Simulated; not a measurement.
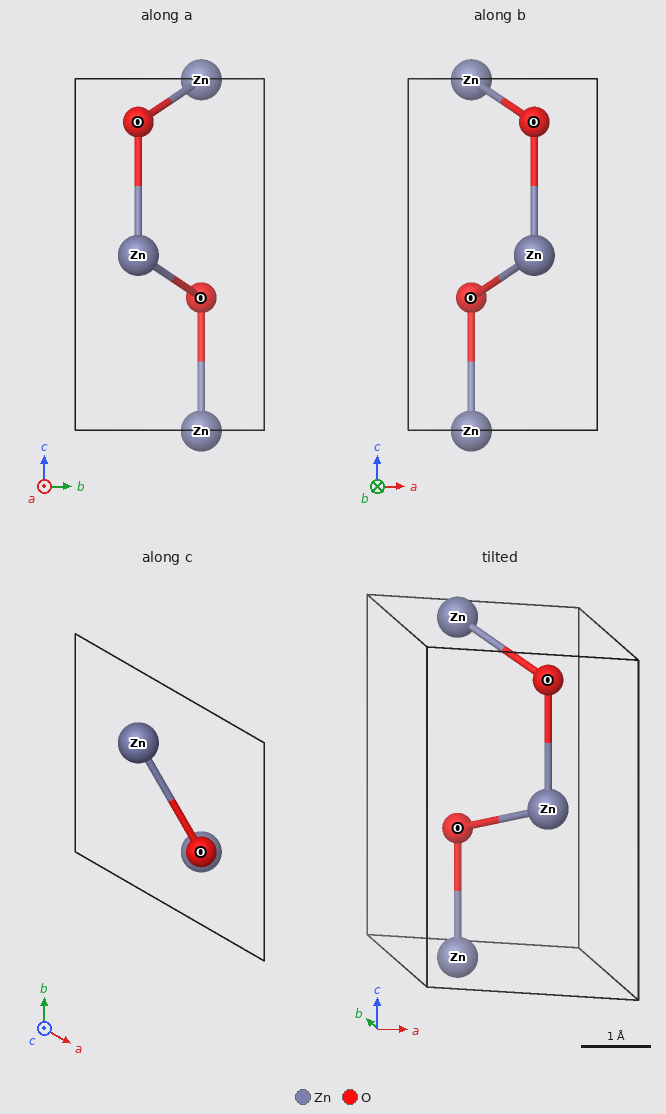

The image is a ball-and-stick drawing of a crystal, viewed along the a axis, along the b axis, along the c axis and slightly off an axis. The parallelepiped is the conventional unit cell.

Lattice parameters: a = 3.203 Å, b = 3.203 Å, c = 5.159 Å, α = 90.00°, β = 90.00°, γ = 120.00°. Put a along x and b in the xy plane.

> Record the structure as a POSCAR file, with free fractional coordinates to two decimals.

```
Zn O
1.0
     3.203    0.000    0.000
    -1.601    2.774    0.000
     0.000    0.000    5.159
Zn O
2 2
Direct
  0.3333 0.6667 0.00
  0.6667 0.3333 0.50
  0.3333 0.6667 0.38
  0.6667 0.3333 0.88
```

Starting structure: a structure type filled with these elements by a generator (whether the compound takes this form wasn't checked). The cell was then strained or its atoms displaced on purpose. It was the input of a calculation with the program.

At this level of theory the cell isn't at rest (compressed, at 11 GPa), so its distances can differ from those at equilibrium, the more so the softer the solid.

The PBE single point behind this (4 atoms in its input) took 2.9 s of wall time on 2 threads of AMD EPYC 7R13 (Zen 3), with a peak memory of 0.41 GiB. Launch command: `dft run input.yaml --threads 2 --pin off --max-ram 20275MiB --backend cpu --events-out ev --progress --plain --runs-dir out`. The host was shared, and the program was a development build.
